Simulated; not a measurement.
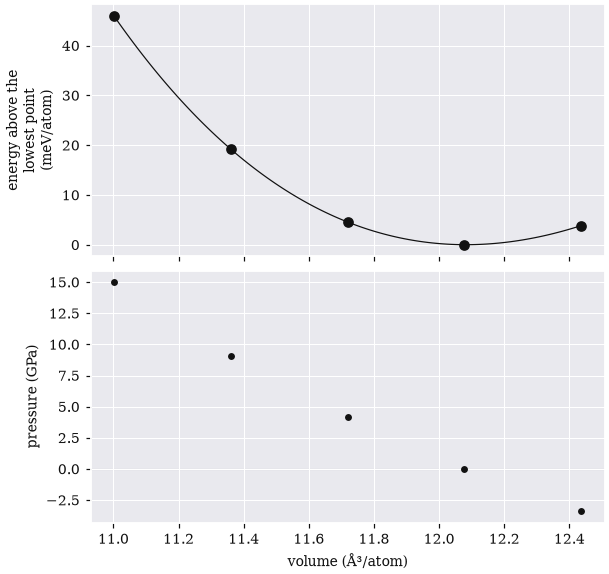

Plotted: energy above the lowest point and pressure against volume for Cu, space group Fm-3m (No. 225) (one of a set of cubic test structures, which need not be the stable phase).

Calculation (development build): equation of state of a cubic crystal from periodic Kohn-Sham density functional theory without spin, third-order Birch-Murnaghan fit to the free energies; pressure corrected for the finite basis. Level: HSE06.

- structure type: fcc
- atoms in cell: 1
- space group number: 225
- lattice centring: face-centred primitive
- k mesh: 6×6×6
- occupation method: Fermi–Dirac
- occupation width: 0.1 eV
- wave cutoff: 700 eV
- datasets: hand-made PAW
- density tolerance: 1e-10 eV
- bands: 14
- density cutoff ratio: 4
- search for lower states: default
- exchange singularity: regularized

Question: What equilibrium volume and bulk modulus follow from the curve?

Answer: A third-order Birch–Murnaghan fit gives V0 = 12.08 Å³/atom, B0 = 126 GPa and B′ = 5.2.

Question: How does the pressure vary with volume?

Answer: It falls from 15.0 GPa at volume 11.00 Å³/atom to −3.4 GPa at 12.44 Å³/atom, and changes sign near 12.08 Å³/atom.

Limits of the calculation: coarse k-mesh, values are not converged in k.
